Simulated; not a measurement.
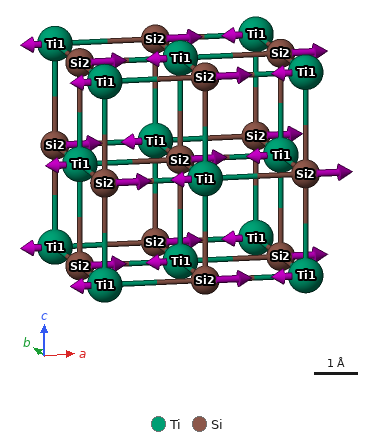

The lowest optical mode of crystalline TiSi (a generated structure) at a fixed volume, space group Fm-3m (No. 225), at the zone centre. Displacements are drawn as purple arrows; their common scale and sign are arbitrary. The picture is a ball-and-stick view of the conventional cell (4 times the calculation's cell), seen slightly off an axis. Lengths and directions refer to the drawn axes.

All numbers below come from DFT PBEsol, scalar-relativistic, plane waves, PAW. Settings: plane-wave cutoff 420 eV; k-point mesh 16 × 16 × 16; occupations fermi dirac; smearing width 0.15 eV; no spin polarisation.

The frequencies depend somewhat on the k-mesh and the smearing.

Is this crystal at a minimum with respect to the drawn distortion?

Yes: this softest mode has a real frequency, and so have all others here. That speaks for this wave vector alone: the rest of the zone isn't judged here. This is the T₁u mode (triply degenerate; one member of the set is drawn) at 486 cm⁻¹, the only optical level, infrared-active by symmetry. The Si sublattice moves against the Ti sublattice, along a; it stretches short Si–Ti bonds (2.42 Å); the kinetic energy is shared as Si 63 %, Ti 37 %. In this calculation the crystal has no gap, so free carriers would screen its infrared response.

Time and hardware: the PBEsol phonon run behind this needed 56 s of wall time on one thread of Arm Neoverse N1. Launch command: `dft run input.yaml --threads 1 --pin off --max-ram 1228MiB --backend cpu --events-out ev --progress --plain --runs-dir out`. The host was shared with other jobs. The program was a development build.
